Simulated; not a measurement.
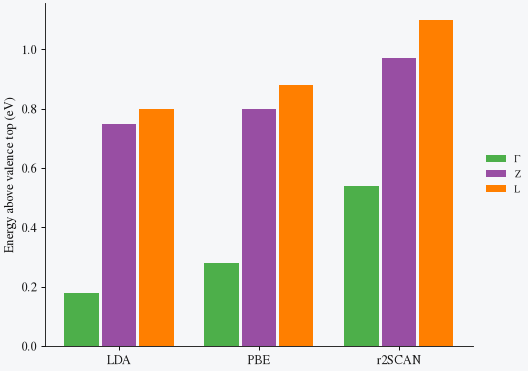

Lowest conduction level at each named k point, counted from the valence-band top at Γ, by several methods on one cell of Bi$_{2}$Te$_{2}$Se, space group R-3m (No. 166), 5 atoms in the primitive cell, relaxed with r2SCAN+rVV10; a = 4.303 Å, c = 30.820 Å (hexagonal axes). All runs are without spin-orbit coupling and carry no moments. The names follow the standardised cell of this lattice; in reduced coordinates of the cell that was run, Z is (0.5, 0.5, 0.5) and L is (0.5, 0, 0).

| method | program | Γ (eV) | Z (eV) | L (eV) |
| --- | --- | --- | --- | --- |
| LDA | unnamed code | 0.18 | 0.75 | 0.80 |
| PBE | unnamed code | 0.28 | 0.80 | 0.88 |
| r2SCAN | unnamed code | 0.54 | 0.97 | 1.10 |

Q: What does r2SCAN0 give? It was run as: r2SCAN0, built-in PAW set, 4×4×4 k mesh, 500 eV cutoff, fixed occupations.

A: Exact exchange opens the gap over the semilocal values shown, the highest of which is 0.54 eV (r2SCAN) at Γ. r2SCAN0 gives 1.38 eV at Γ, 1.83 eV at Z and 1.99 eV at L, which is +1.10 eV from PBE at Γ.

Q: Does r2SCAN0 shift these levels rigidly from PBE?

A: The shifts are +1.10 eV at Γ, +1.03 eV at Z and +1.11 eV at L, and at points that aren't plotted +1.12 eV (F): over the named points that both runs hold, a spread of 0.09 eV on a mean of 1.09 eV, so one shift describes them well.

Q: How do the methods rank at Γ?

A: From low to high: LDA 0.18, PBE 0.28, r2SCAN 0.54, r2SCAN0 1.38 eV.

Settings. LDA: built-in PAW set, 8×8×8 k mesh, 420 eV cutoff, fixed occupations. PBE: built-in PAW set, 8×8×8 k mesh, 420 eV cutoff, Fermi-Dirac smearing of 0.02 eV. r2SCAN: built-in PAW set, 8×8×8 k mesh, 500 eV cutoff, fixed occupations.

These are four of the 7 methods that were run on this cell. With spin-orbit coupling the bands at Γ invert, which makes this a topological insulator. The cell was built by a generator and needn't be a form met in nature. Spin-orbit coupling is left out, which matters for Bi, Te and Se. LDA, r2SCAN and r2SCAN0: the PAW data sets were made with another functional. r2SCAN0: the k mesh is coarse, so the values aren't converged, least of all with exact exchange. The names follow the standardised cell of this lattice; in reduced coordinates of the cell that was run, F is (0.5, 0, 0.5).

Wall time of the runs with 5 atoms in the input: LDA single point, 7.9 s; PBE single point, 10 s; r2SCAN single point, 26 s; r2SCAN0 single point, 3 min. They ran on 4 threads of Arm Neoverse V2 or Intel Xeon at 2.7 GHz. Launch command of the longest: `dft run input.yaml --threads 4 --pin off --max-ram 7372MiB --backend cpu --events-out ev --progress --plain --runs-dir out`. Each time covers all that its run computed. The hosts were shared, and the program was a development build.
